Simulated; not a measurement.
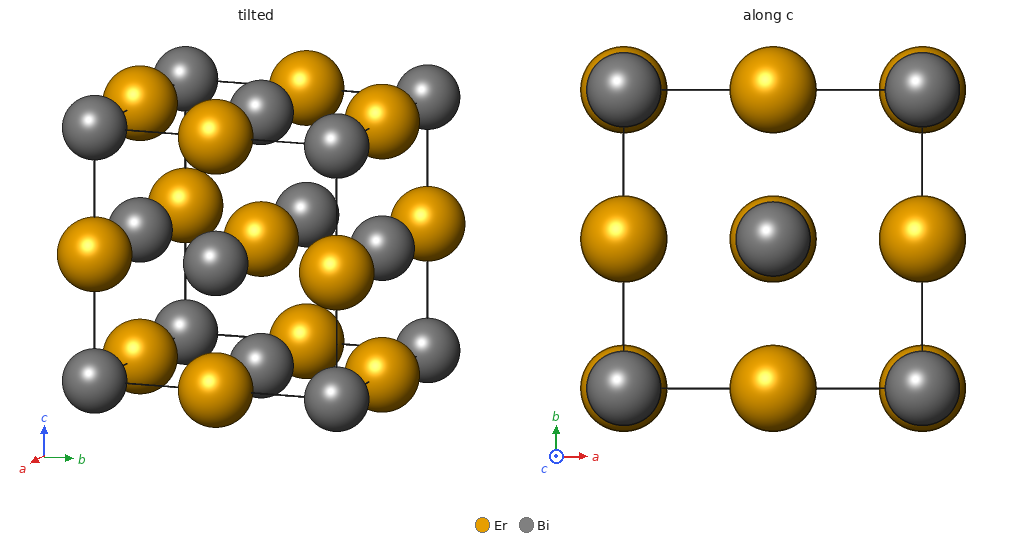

Structure drawing (spheres-only), viewed slightly off an axis and along the c axis. The wireframe shows the conventional unit cell.

The box has a = 6.271 Å, b = 6.271 Å, c = 6.271 Å, α = 90.00°, β = 90.00°, γ = 90.00°.

Question: What is the chemical formula?

Answer: ErBi. The cell holds 4 Er, 4 Bi, counting shared atoms by their share.

Question: To which lattice type does it belong?

Answer: Face-centred cubic.

Question: What structure family is shown?

Answer: Rock salt (NaCl type).

Starting structure: a structure type known for this compound. Earlier steps of the study may have refined or changed the cell and positions. It was run through an electronic-structure code as a DFT input.

Timing: the run behind this (2 atoms in its input, 2 SCF iterations) took 7.3 s of wall time on 4 threads (processor not recorded). The program was a development build.
